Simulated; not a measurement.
System: TlI.

Method: relaxed lattice of one prototype by several density functionals, zero stress, symmetry kept, spin-unpolarised plane waves. All runs: no spin-orbit coupling.

prototype h-MgO (five-fold); atoms in cell 4; periodic directions 3.

Describe the result: the volume per atom by functional. The cases: PBE; r2SCAN; PBEsol.

PBEsol gives 51.142 Å³, r2SCAN 54.544 Å³ and PBE 55.978 Å³. The lattice constant a, in Å, is 6.028 for PBE, 5.986 for r2SCAN and 5.858 for PBEsol. The lattice constant c, in Å, is 7.115 for PBE, 7.031 for r2SCAN and 6.883 for PBEsol.

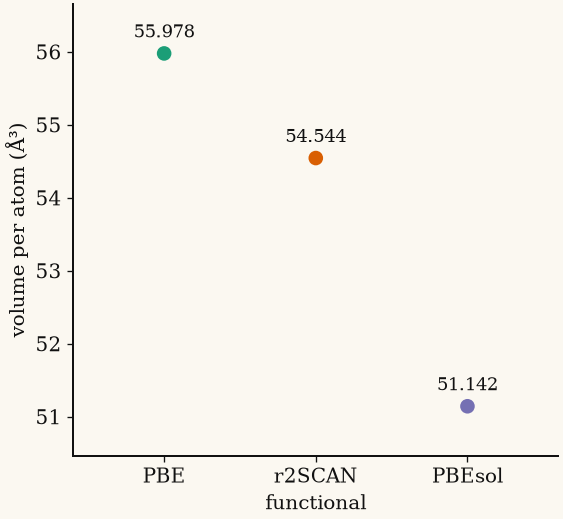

Timing: 3 timed runs behind this (inputs of 4 atoms) needed 38 to 99 s of wall time each, on 2 threads (processor not recorded). The program was a development build.
